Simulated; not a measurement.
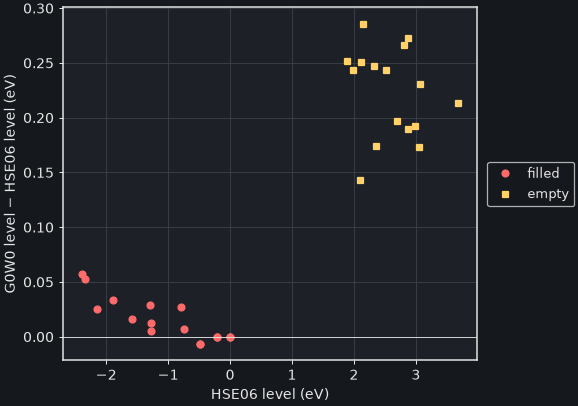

Change of each level from HSE06 to G0W0 against its HSE06 energy, both sets counted from their own valence top.

System: Ga$_{2}$AsP (ordered alloy on zincblende lattice), space group R3m (No. 160), 4 atoms in the primitive cell, relaxed with r2SCAN; a = 3.930 Å, c = 19.260 Å (hexagonal axes). Starting point: HSE06, built-in PAW set, no spin polarisation, no spin-orbit coupling, 4×4×4 k mesh, 420 eV cutoff, fixed occupations. Many-body step: G0W0 with empty bands 470, screening cutoff 180 eV and frequency treatment contour deformation.

**By how much does the gap open?**

Over the k points that were corrected, the smallest gap goes from 1.89 eV in HSE06 (direct at Γ) to 2.15 eV in G0W0 (direct at Γ), a change of +0.26 eV (+13 %).

**What are the quasiparticle weights at the band edges?**

The quasiparticle weight (renormalisation factor) lies between 0.78 and 0.81 for the top filled and first empty levels.

**Is the valence band stretched or squeezed?**

Down to 2.4 eV under the top, the filled levels keep their depth under the top to within 0.06 eV.

| k point | HSE06 direct gap (eV) | G0W0 direct gap (eV) |
| --- | --- | --- |
| Γ | 1.89 | 2.15 |
| Z | 2.80 | 3.05 |
| F | 3.25 | 3.48 |

The k mesh is coarse (spacing up to 0.47 Å⁻¹), so the values aren't converged, least of all with exact exchange. The filled d shell of Ga makes GW gaps converge slowly, so they lie under their value at the basis limit. Spin-orbit coupling is left out, which matters for As. The PAW data sets were made with another functional. The cell was built by a generator and needn't be a form met in nature. Bands, cutoffs and mesh are finite, so these values aren't at the basis limit.

The run behind this (4 atoms in its input) needed 53 s (wall time) on one NVIDIA H100 GPU, with 2 threads of AMD EPYC 7R13 (Zen 3). The host was shared, and the program was a development build.
